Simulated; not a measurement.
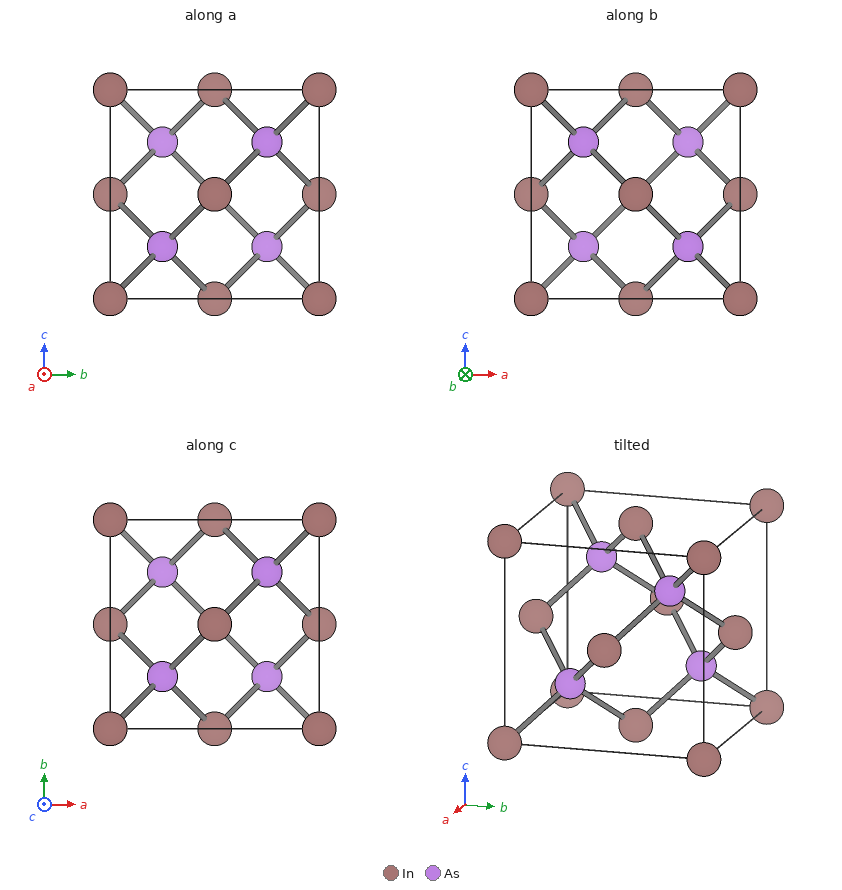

Ball-and-stick drawing of the structure, looking along the a axis, along the b axis, along the c axis and slightly off an axis. The outline marks the conventional unit cell.

Lattice parameters: a = 6.0290 Å, b = 6.0290 Å, c = 6.0290 Å, α = 90.000°, β = 90.000°, γ = 90.000°.

**Reconstruct the structure as a CIF in P1 with every atom of the cell.**

```cif
data_structure
_symmetry_space_group_name_H-M 'P 1'
_symmetry_Int_Tables_number 1
_cell_length_a 6.0290
_cell_length_b 6.0290
_cell_length_c 6.0290
_cell_angle_alpha 90.000
_cell_angle_beta 90.000
_cell_angle_gamma 90.000
_cell_volume 219.15
loop_
_atom_site_label
_atom_site_type_symbol
_atom_site_fract_x
_atom_site_fract_y
_atom_site_fract_z
_atom_site_occupancy
In1 In 0.0000 0.0000 0.0000 1
As1 As 0.2500 0.2500 0.7500 1
In2 In 0.0000 0.5000 0.5000 1
As2 As 0.2500 0.7500 0.2500 1
In3 In 0.5000 0.0000 0.5000 1
As3 As 0.7500 0.2500 0.2500 1
In4 In 0.5000 0.5000 0.0000 1
As4 As 0.7500 0.7500 0.7500 1
```

Source of the structure: a structure type filled with these elements by a generator (whether the compound takes this form wasn't checked). The picture shows the end point of a geometry optimisation with DFT, LDA, plane waves, PAW.

Time and hardware: the LDA relaxation behind this (2 atoms in its input) took 2.5 s of wall time on 4 threads of Arm Neoverse V1, with a peak memory of 0.34 GiB. Command: `dft run input.yaml --threads 4 --pin off --max-ram 7372MiB --backend cpu --events-out ev --progress --plain --runs-dir out`. The host was shared, and the program was a development build.
